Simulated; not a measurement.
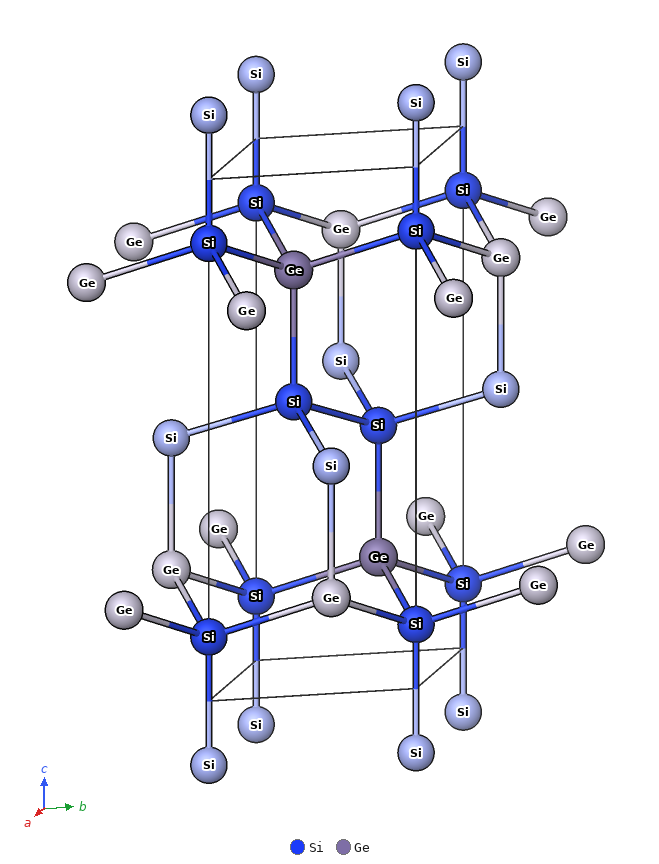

Crystal structure, ball-and-stick style, seen slightly off an axis. The parallelepiped is the conventional unit cell. Atoms outside the box are added where they are bonded to one inside, in fainter colours.

Si2Ge, space group P-3m1 (No. 164), a = 3.897 Å, b = 3.897 Å, c = 9.542 Å, α = 90.00°, β = 90.00°, γ = 120.00°. Starting structure: a structure type filled with these elements by a generator (whether the compound takes this form wasn't checked). Earlier steps of the study, as a rule a relaxation of our own, may have changed the cell and positions, so they can lie some per cent off the listed ones. It went into a calculation with the program.

This one geometry was computed with an electronic-structure code (DFT, plane waves, PAW) at five levels of theory: PBE0, HSE06, PBE, r2SCAN and PBE with spin-orbit coupling. It was relaxed beforehand with r2SCAN.

Which level gives the highest pressure at this volume, and what does that say about its equilibrium volume?

Highest: PBE (2.0 GPa) and PBE with spin-orbit coupling (2.0 GPa), which points to the largest equilibrium volume. Lowest, with the smallest volume: PBE0 (-0.1 GPa), HSE06 (0.1 GPa) and r2SCAN (0.0 GPa). Levels within 0.5 GPa of each other can't be told apart.

How does the band gap change with the level of theory?

PBE with spin-orbit coupling: a gap of 0.49 eV, indirect; PBE: a gap of 0.57 eV, indirect; r2SCAN: a gap of 0.74 eV, indirect; HSE06: a gap of 1.08 eV, indirect; PBE0: a gap of 1.71 eV, indirect.

Collect the results in a table.

| level | cutoff (eV) | k-mesh of the run's cell | gap (eV) | pressure (GPa) |
| --- | --- | --- | --- | --- |
| PBE0 | 420 | 6×6×2 | 1.71 | -0.1 |
| HSE06 | 420 | 6×6×2 | 1.08 | 0.1 |
| PBE | 420 | 12×12×4 | 0.57 | 2.0 |
| r2SCAN | 500 | 12×12×4 | 0.74 | 0.0 |
| PBE with spin-orbit coupling | 420 | 12×12×4 | 0.49 | 2.0 |

Gaps are taken on the k-mesh, the band path or extra points of each run.

Run times: 5 timed runs behind this (inputs of 6 atoms) needed 1.7 to 34 s of wall time each (median 8 s), on 4 threads of AMD EPYC 9R45 (Zen 5). Of these: PBE band structure, 1.7 s; r2SCAN single point, 3.1 s; PBE0 single point, 31 s; HSE06 single point, 34 s. Launch command: `dft run input.yaml --threads 4 --pin off --max-ram 6451MiB --backend cpu --events-out ev --progress --plain --runs-dir out`. This isn't a like-for-like benchmark. The hosts were shared, so the times are rough. The program was a development build.
